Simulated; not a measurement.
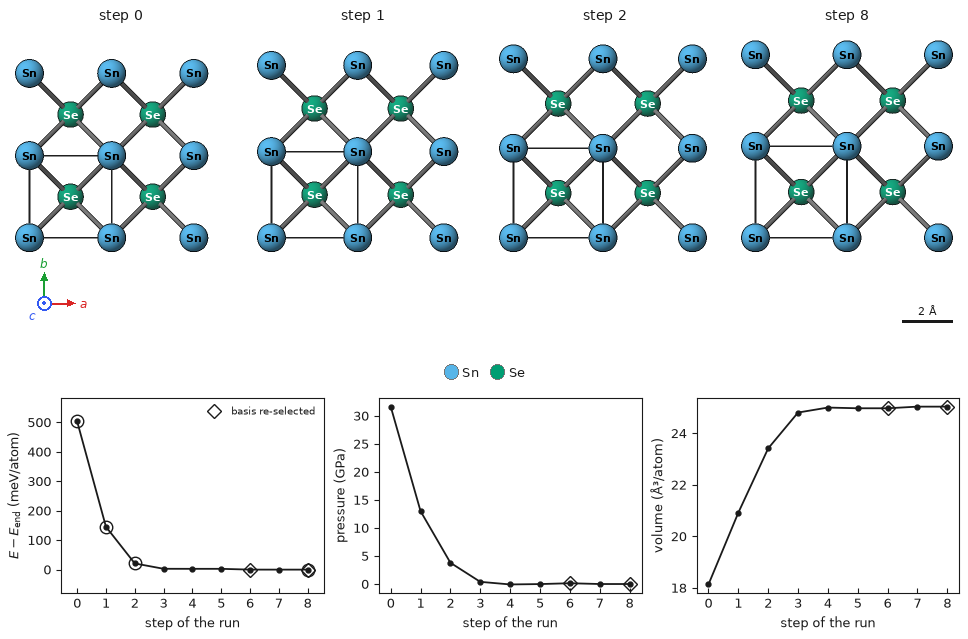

Frames of a relaxation of a crystal of SnSe (built on the CsCl type), marked on the history of the run. The picture is a ball-and-stick view of the cell of the calculation, repeated 2 × 2 × 1 with one cell outlined, seen along the c axis.

All numbers below come from DFT, PBE, plane waves, PAW. (plane-wave cutoff 420 eV; k-point mesh 8 × 8 × 8; occupations fermi dirac; smearing width 0.02 eV; no spin polarisation; cell and atoms relaxed; force threshold 0.005 eV/Å)

### Describe the path.

The energy falls by 503 meV per atom in 6 accepted moves (8 points after the start). All forces vanish by symmetry, so only the cell relaxes. The pressure goes from 31.65 to 0.01 GPa. At 2 points the geometry stayed and the basis and grid were re-selected for the new cell (energy shift of 2.7 meV per atom at most each time). The atoms keep their places relative to the cell (all moves are under 0.005 Å). The drawn cell changes as follows: a = b = c 3.310 → 3.686 Å (+11.3 %); the volume changes by +38.0 %. Some distances before and after: Se–Se 3.310 → 3.686 Å, Se–Sn 2.867 → 3.192 Å. The space group stays Pm-3m (No. 221). Energy changes below include the shifts from bases selected anew. From step 0 to 1: volume +15.3 %, energy −358 meV per atom. From step 1 to 2: volume +11.9 %, energy −124 meV per atom. From step 2 to 8: volume +6.9 %, energy −21.0 meV per atom.

Run time: the PBE relaxation behind this (2 atoms in its input) took 34 s on 2 threads of Intel Xeon at 2.5 GHz (Skylake/Cascade Lake), with a peak memory of 0.37 GiB. Launch command: `dft run input.yaml --threads 2 --pin off --max-ram 2211MiB --backend cpu --events-out ev --progress --plain --runs-dir out`. The host was shared, and the program was a development build.
